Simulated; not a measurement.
Hf2Ge (Fm-3m, No. 225): coordinates from a relaxation with DFT, PAW plane waves, r2scan; the starting structure was generated, so it need not be a known form of this composition.

```cif
data_structure
_symmetry_space_group_name_H-M 'P 1'
_symmetry_Int_Tables_number 1
_cell_length_a 6.3421
_cell_length_b 6.3421
_cell_length_c 6.3421
_cell_angle_alpha 90.000
_cell_angle_beta 90.000
_cell_angle_gamma 90.000
_cell_volume 255.09
loop_
_atom_site_label
_atom_site_type_symbol
_atom_site_fract_x
_atom_site_fract_y
_atom_site_fract_z
_atom_site_occupancy
Ge1 Ge 0.00000 0.00000 0.00000 1
Hf1 Hf 0.25000 0.75000 0.75000 1
Hf2 Hf 0.25000 0.25000 0.75000 1
Ge2 Ge 0.00000 0.50000 0.50000 1
Hf3 Hf 0.25000 0.25000 0.25000 1
Hf4 Hf 0.25000 0.75000 0.25000 1
Ge3 Ge 0.50000 0.00000 0.50000 1
Hf5 Hf 0.75000 0.75000 0.25000 1
Hf6 Hf 0.75000 0.25000 0.25000 1
Ge4 Ge 0.50000 0.50000 0.00000 1
Hf7 Hf 0.75000 0.25000 0.75000 1
Hf8 Hf 0.75000 0.75000 0.75000 1
```

**What will a HAADF-like image along [211] show? Simulated incoherent Z contrast: every atom adds Z^1.6 spread by a probe of 0.51 Å full width; channelling and multiple scattering are left out. The display is stretched by a gamma of 0.65; percentages refer to the linear signal. Shot noise was added.**

The columns repeat on a rectangular net of 2.24 × 3.66 Å (plane group p2mm). The brightest columns hold 1 Hf per repeat; in falling brightness follow 1 Ge (about 25 %). Brightness is counted from the darkest point of the image. The closest visible columns (Ge and Hf) are 0.92 Å apart in projection. Along the beam the structure repeats every 7.77 Å (by the cell; the image doesn't show it).

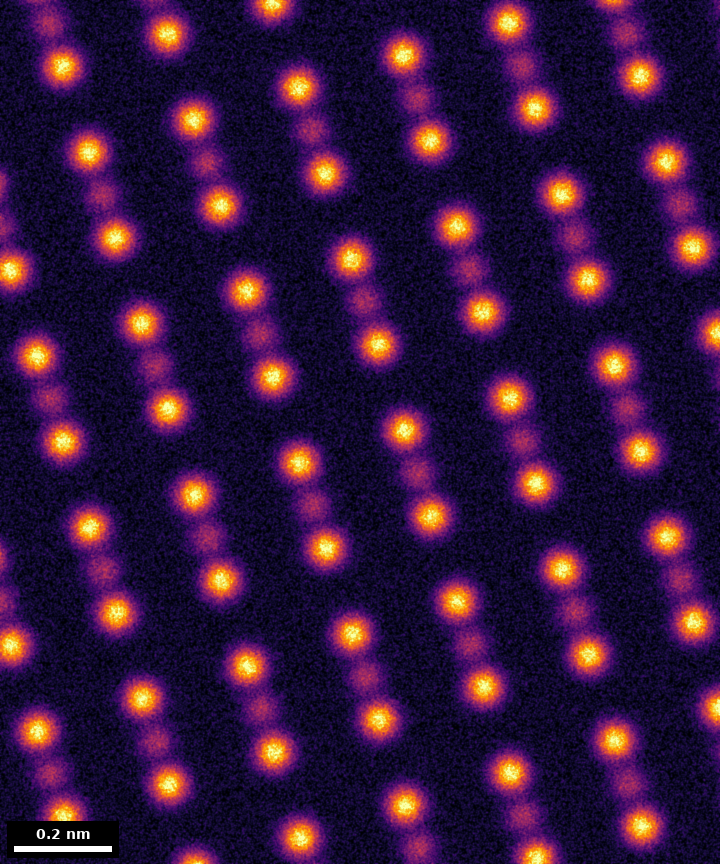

The simulated image.

The run behind this (3 atoms in its input) needed 47 s of wall time on 2 threads of Arm Neoverse V1, with a peak memory of 0.66 GiB. The command was `dft run input.yaml --threads 2 --pin off --max-ram 3584MiB --backend cpu --events-out ev --progress --plain --runs-dir out`. The host was shared, so the time is rough. The program was a development build.
